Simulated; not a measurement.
Band-structure calculation of CdTe

CdTe (F-43m, 2 atoms in the cell), computed with DFT, r2SCAN, PAW with the program's default frozen-core files, scalar-relativistic, no spin polarisation.

It belongs to a series of runs on one base structure; here: volume scaled by 1, PAW files.

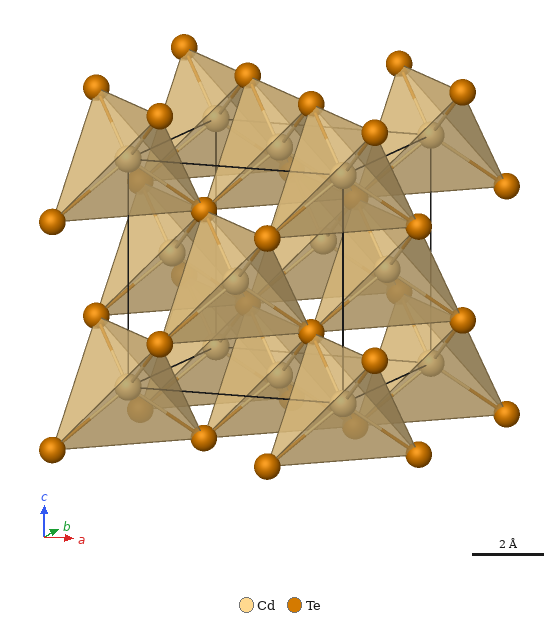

The structure as given in the input (polyhedral view of the cell 4 times as large as that of the calculation, set on its symmetry axes, seen slightly off an axis; polyhedra are completed across the faces of the cell). An atom can appear more than once, as a periodic image.

The input
```yaml
crystal:
  lattice:
    - [0.0, 3.2776329731, 3.2776329731]
    - [3.2776329731, 0.0, 3.2776329731]
    - [3.2776329731, 3.2776329731, 0.0]
  atoms:
    - { symbol: Cd, position: [0.0, 0.0, 0.0] }
    - { symbol: Te, position: [0.25, 0.25, 0.25] }
kpoints:
  mp_grid: { grid: [11, 11, 11] }
  band_path:
    path:
      - [0.0, 0.0, 0.0]
      - [-0.5, -0.5, 0.0]
      - [-0.375, -0.375, 0.25]
      - [-0.375, 0.0, 0.375]
      - [0.0, 0.0, 0.0]
      - [0.0, 0.0, 0.5]
      - [-0.5, -0.25, 0.25]
      - [-0.5, -0.5, 0.0]
    npoints: 8
scf:
  occupations: { method: fermi_dirac, width: 0.1 }
hamiltonian:
  xc: r2scan
  pseudopotentials: { kind: paw }
output:
  forces: true
  stress: true
  eigenvalues: true
  populations: true
  dos: { projected: true, de: 0.2, e_range: [-14, 8] }
```

Run on 1 thread of Arm Neoverse V1, 112 GiB of memory available, shared host.

Command:
```bash
dft run input.yaml --threads 1 --pin off --max-ram 2048MiB --backend cpu --events-out ev --progress --plain --runs-dir out
```

Log
```
Engine: dft, aarch64-unknown-linux-gnu
Pseudopotentials: kind: paw
Pseudopotential: Cd, paw, valence charge 20, recommended cutoff 500 eV (meta_gga), Cd.paw
Pseudopotential: Te, paw, valence charge 16, recommended cutoff 500 eV (meta_gga), Te.paw
Functional definition: r2SCAN
  parameter k0 = 0.174
  parameter k1 = 0.065
  parameter a1 = 4.9479
  exchange = r2scan_x(k0 = k0, k1 = k1, a1 = a1)
  correlation = r2scan_c
Crystal: 2 atoms, lattice volume = 70.422 Å³
Basis set: ecut = 500 eV, 1807 PW (Γ), exchange–correlation on 144×144×144 points (64 copies of the dense FFT grid, shifted against one another)
Bands: 22, of which v1, the nominal top of the filled ones, is band 18 counted from 1 (17 counted from 0)
Symmetry: 24 space group operations
Space group: F-43m (ITA 216), of the structure as read, at distance tolerance 4.1e-5 Å
k-points: 56 of 1331 (time reversal used)
Non-local potential: Cd, projectors of the file, l = 0: 3, l = 1: 2, l = 2: 2, l = 3: 1
Non-local potential: Te, projectors of the file, l = 0: 2, l = 1: 2, l = 2: 2, l = 3: 2
PAW form: soft (Blöchl's): semilocal exchange-correlation on the pseudo side does not see the compensation charge
PAW frozen core: Cd, regenerated for the run's functional (the file was generated under x = pbe(κ = 0.804, μ = 0.2195149727645171), c = pbe(β = 0.06672455060314922))
PAW frozen core: Te, regenerated for the run's functional (the file was generated under x = pbe(κ = 0.804, μ = 0.2195149727645171), c = pbe(β = 0.06672455060314922))
PAW one-centre angular grid: Cd, 590 points (default); XC on 160 Gauss nodes
PAW one-centre angular grid: Te, 590 points (default); XC on 160 Gauss nodes
Initial density: superposition of atomic densities (neutral atoms: chi_scale 0, normalization atom), corrected by the library's trained network
Initial wavefunctions: pseudopotential atomic-orbital guess
Functional: x = r2scan, c = r2scan; τ floored in thin density (d = 2e-4 eV/Å³)
SCF iter   1: F=—  HF=-15264.134418 eV  |F-HF|=—  |Δ(HF+E_count)|=         —  Δρ=4.38e-3  dr2=8.50e-3  dr2_τ=1.07e-2  ethr=1.77e-3  ⟨swp⟩=5.9  Hψ=5806  notcnv=0
preconditioner: auto → none  [insulator: Δε(μ)=1.122 eV  Ē_g=11.928 eV  σ=0.100 eV  W_gap=0.98  n_scr=14 (ndim 8)  ℏωp=18.8 eV  f_vac=0.199  D(μ)=0.00/eV (n_scr^D=0)  ε∞_Penn≈3.5]
SCF iter   2: F=—  HF=-15264.140014 eV  |F-HF|=—  |Δ(HF+E_count)|=   5.60e-3  Δρ=2.22e-3  dr2=1.49e-3  dr2_τ=3.30e-4  ethr=2.36e-5  ⟨swp⟩=2.8  Hψ=2858  notcnv=0
SCF iter   3: F=—  HF=-15264.140594 eV  |F-HF|=—  |Δ(HF+E_count)|=   5.80e-4  Δρ=1.03e-3  dr2=3.59e-4  dr2_τ=4.49e-5  ethr=4.15e-6  ⟨swp⟩=2.0  Hψ=1675  notcnv=0
SCF iter   4: F=—  HF=-15264.140781 eV  |F-HF|=—  |Δ(HF+E_count)|=   1.87e-4  Δρ=1.04e-4  dr2=6.22e-6  dr2_τ=3.95e-7  ethr=9.98e-7  ⟨swp⟩=2.0  Hψ=2240  notcnv=0
SCF iter   5: F=—  HF=-15264.140747 eV  |F-HF|=—  |Δ(HF+E_count)|=   3.39e-5  Δρ=2.67e-5  dr2=2.26e-7  dr2_τ=1.84e-8  ethr=1.73e-8  ⟨swp⟩=2.0  Hψ=2178  notcnv=0
SCF iter   6: F=-15264.140747 eV  HF=-15264.140747 eV  |F-HF|=5.36e-9  |Δ(HF+E_count)|=   2.06e-7  Δρ=5.66e-6  dr2=8.03e-9  dr2_τ=1.08e-9  ethr=2.78e-10  ⟨swp⟩=6.9  Hψ=5548  notcnv=0
SCF 1 converged in 6 iterations: F = -15264.140747 eV  dr2 = 8.03e-9
  greatest PAW one-centre occupation: 1.001 electrons in one spin orbital (limit 2), on the Cd atom at site 0 (counted from 0), in its partial waves of l = 1
```

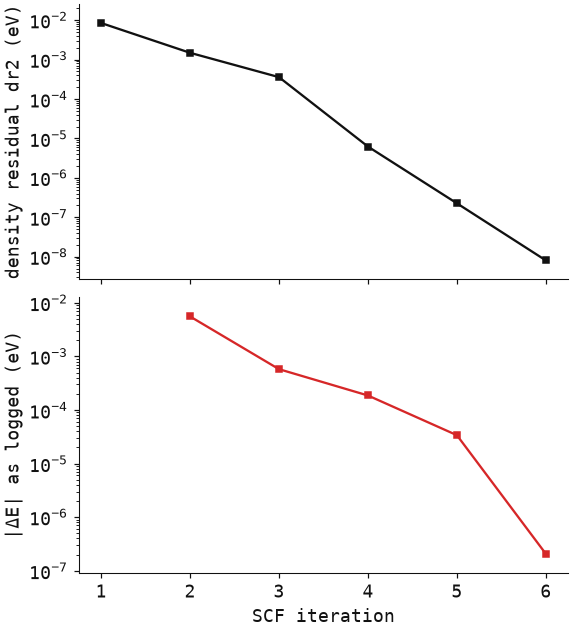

Convergence of the self-consistent field: density residual dr2 and size of the energy change against the SCF iteration. The residual falls at every step.

```
NSCF: frozen V_eff on 57 k-points
SCF converged after 6 iterations
Free energy (F): -15264.140747 eV
Harris-Foulkes:  -15264.140747 eV  (|F-HF|=5.36e-9)
Internal energy: -15264.140714 eV  (E = F + TS)
E sigma→0 (E₀):  -15264.140731 eV
Entropy (-TS):   -0.000033 eV (-0.016 meV/atom)
Fermi energy:    7.473621 eV
--- Per-component energies (eV) ---
  E_band       = -841.267024
  E_kinetic    = 685.263057
  E_local      = -5495.909577  (includes V_loc(G=0)·N_el)
  E_nonlocal   = -275.680934
  E_hartree    = 2765.802679
  E_xc         = -283.225105
  E_vxc        = -357.287570  (∫ρ·V_xc dr)
  E_paw        = -8793.003498  (= ΣΔE_a)
  E_vpaw       = -953.481426  (= ΣTr[D̂ρ^β])
  E_aug_tail   = -0.000032  (compensation charges beyond the density's cutoff)
  E_vtau       = 24.224351  (kinetic-family band-sum trace: ∫τ·v_τ [+ j·A + Jᵃ·Aᵃ] dr)
  E_ewald      = -3867.107389
  E_core_change = -0.279915  (= ΣΔE_core)
  E_smearing   = -0.000033  (= −TS)
  E_closure    = -0.000000  (closes the sum)
  Σ components = -15264.140747   (vs F -15264.140747, Δ=0.00e0)
--- Forces (eV/Å), atoms counted from 1 ---
  atom   1  Cd     0.00000000    -0.00000000     0.00000000
  atom   2  Te    -0.00000000     0.00000000    -0.00000000
  max |Σ_I F_I| component: 1.18e-16 eV/Å
--- Stress (GPa, compression-positive) ---
        0.043357      -0.000000      -0.000000
        0.000000       0.043357       0.000000
       -0.000000       0.000000       0.043357
  P = ⅓ Tr σ = 0.0434 GPa (0.434 kbar)
--- Band table (eV; the first three rows and the last of 56) ---
  k-point 0: bands = ["-98.1309", "-58.2830", "-58.2830", "-58.2830", "-29.9620", "-29.9620", "-29.9620", "-29.9519", "-29.9519", "-4.5902", "-1.7485", "-1.7485", "-1.7485", "-1.4950", "-1.4950", "6.7318", "6.7318", "6.7318", "7.9009", "11.8085", "11.8085", "11.8085"]
  k-point 1: bands = ["-98.1309", "-58.2830", "-58.2830", "-58.2830", "-29.9620", "-29.9620", "-29.9620", "-29.9519", "-29.9519", "-4.5601", "-1.7427", "-1.7427", "-1.7234", "-1.4955", "-1.4955", "6.0169", "6.6611", "6.6611", "8.4591", "11.7345", "11.9249", "11.9249"]
  k-point 2: bands = ["-98.1309", "-58.2830", "-58.2830", "-58.2830", "-29.9620", "-29.9619", "-29.9619", "-29.9519", "-29.9519", "-4.4794", "-1.7278", "-1.7278", "-1.6433", "-1.4959", "-1.4959", "4.9189", "6.4848", "6.4848", "8.9914", "11.9249", "12.1827", "12.1827"]
  k-point 55: bands = ["-98.1309", "-58.2831", "-58.2831", "-58.2830", "-29.9620", "-29.9619", "-29.9614", "-29.9519", "-29.9516", "-4.1091", "-1.6327", "-1.6237", "-1.5227", "-1.4923", "-0.9402", "2.7011", "4.3838", "4.8263", "11.0302", "11.7408", "12.9038", "13.6849"]
--- Löwdin populations: 2 sites ---
  site symbol       q [e]
     0     Cd     18.8264
     1     Te     16.9725
  spilling = 0.005587 (of n_electrons = 36.000000)
```

File populations.tsv
```
# site	symbol	l	j	q
# orbitals = lowdin
# n_electrons = 36.000000
# spilling = 0.005587
0	Cd	0_4S	-	1.996833
0	Cd	0_5S	-	0.844017
0	Cd	1_4P	-	5.999371
0	Cd	2_4D	-	9.986137
1	Te	0_5S	-	1.893832
1	Te	1_5P	-	5.079482
1	Te	2_4D	-	9.999212
```

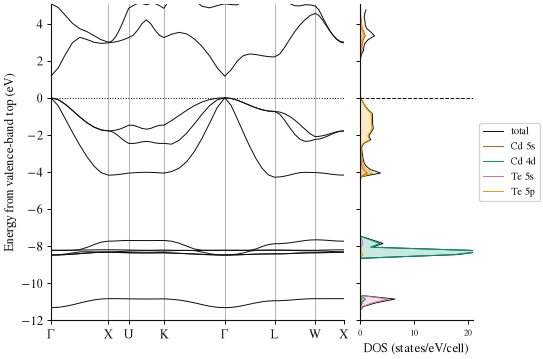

Band structure along Γ–X–U–K–Γ–L–W–X and density of states (projected on Löwdin-orthogonalised atomic shells), with energies from the valence-band top. There is a gap of 1.17 eV on this path, direct, at Γ.

Results in brief

- outcome: converged
- space group (tolerance 0.01 Å): F-43m (216)
- electrons treated: 36
- free energy: −15264.1407 eV
- Fermi energy: 7.474 eV
- pressure: 0.04 GPa
- electronic character: gap of 1.17 eV
- largest force (length of the vector): under 0.001 eV/Å
- wall time: 31 s
- peak memory: 0.58 GiB

Spin-orbit coupling is left out, which matters for Te.
